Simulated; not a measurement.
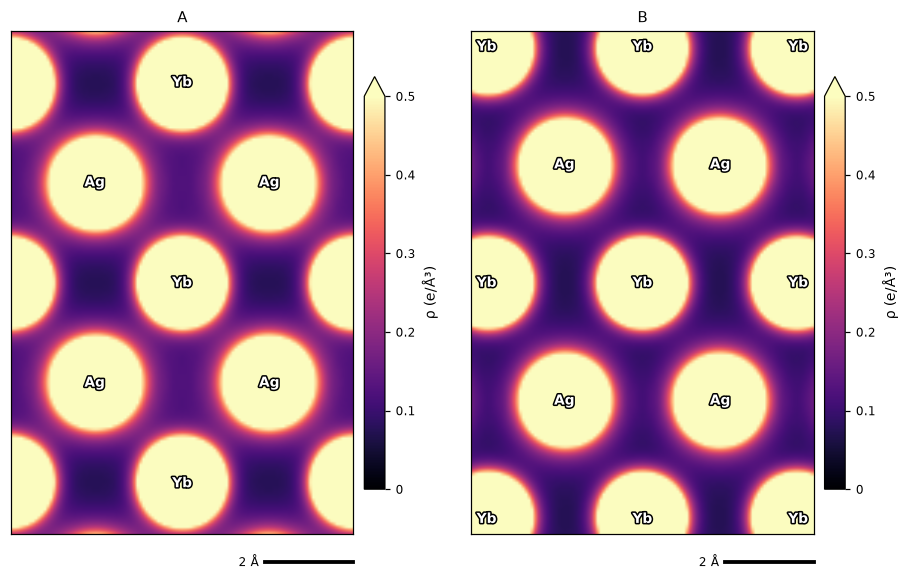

YbAg. The valence electron density of two cells that differ in size and shape, on the (110) plane of each (indices in the axes of the calculation cell), at one length scale and on one colour scale; one has 20.4 and the other 25.3 Å³ an atom.

Computed with DFT PBEsol, scalar-relativistic, plane waves, PAW.

The larger cell:

```
Yb Ag
1.0
     3.78662    0.00000    0.00000
     0.00000    3.78662    0.00000
     0.00000    0.00000    3.53216
Yb Ag
1 1
Direct
  0.00000 0.00000 0.00000
  0.50000 0.50000 0.50000
```

The smaller cell: a = 3.214 Å, b = 3.214 Å, c = 3.959 Å, α = 90.00°, β = 90.00°, γ = 90.00°.

**Which panel shows the smaller cell, and what does the compression change?**

Panel A is the smaller cell, by 19 % in volume. From the larger cell to the smaller, Yb–Ag goes from 3.21 to 3.01 Å, and the density at its midpoint from 0.13 to 0.19 e/Å³; the pressure goes from −4.4 to 7 GPa.

Of two timed runs behind this (PBEsol single point; inputs of 2 atoms), the shorter took 12 s of wall time and the longer 15 s, on 2 threads of Arm Neoverse V1. The hosts were shared, and the program was a development build.
